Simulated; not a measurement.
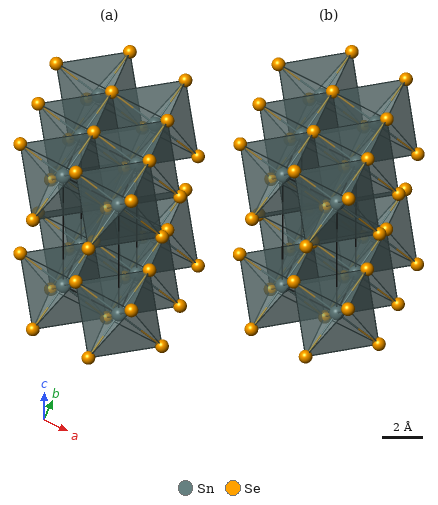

Left: crystalline SnSe₂ (built on the CdI2 type). Right: the same structure after one change, at the same scale. A polyhedral model of the cell of the calculation, repeated 1 × 2 × 1 with one cell outlined, seen from a free direction.

Method: DFT r2SCAN, scalar-relativistic, plane waves, PAW. Settings: plane-wave cutoff 500 eV; k-point mesh 10 × 10 × 6; occupations gaussian; smearing width 0.05 eV; no spin polarisation.

What was changed?

The cell is strained by +1.8 % roughly along [0 3 −2], +1.0 % along [2 3 1], −2.5 % roughly along a (volume +0.3 %) and atoms are displaced by 0.03 Å relative to the cell: Sn 0.02 Å roughly along [2 3 0]. No relaxation follows.

How do the computed properties respond?

Near-neighbour distances before and after: Se–Sn 2.718 → 2.656 to 2.738 Å. The space group (tolerance 0.01 Å) goes from P-3m1 (No. 164) to P1 (No. 1). Energy change: +7.9 meV per atom. The pressure goes from 0.1 to 0.9 GPa. The principal stresses (compression positive) are 2.7 GPa roughly along [3 0 −1], 0.6 GPa along [1 1 1], −0.6 GPa roughly along [1 3 −1]. The largest force is 0.22 eV/Å, on a Se atom. The forces mostly point back along the displacements (cosine −0.79). The gap on the k-mesh goes from 1.03 to 0.82 eV.

Limits of the set-up: without a dispersion correction the spacing of layers or molecules that only dispersion holds together is unreliable.

Wall-clock times with 3 atoms in the input: r2SCAN fixed-volume relaxation, 9.4 s; r2SCAN single point, 13 s. They ran on 4 threads of AMD EPYC 9R45 (Zen 5). Launch command: `dft run input.yaml --threads 4 --pin off --max-ram 7168MiB --backend cpu --events-out ev --progress --plain --runs-dir out`. Each time covers all that its run computed. The hosts were shared with other jobs. The program was a development build.
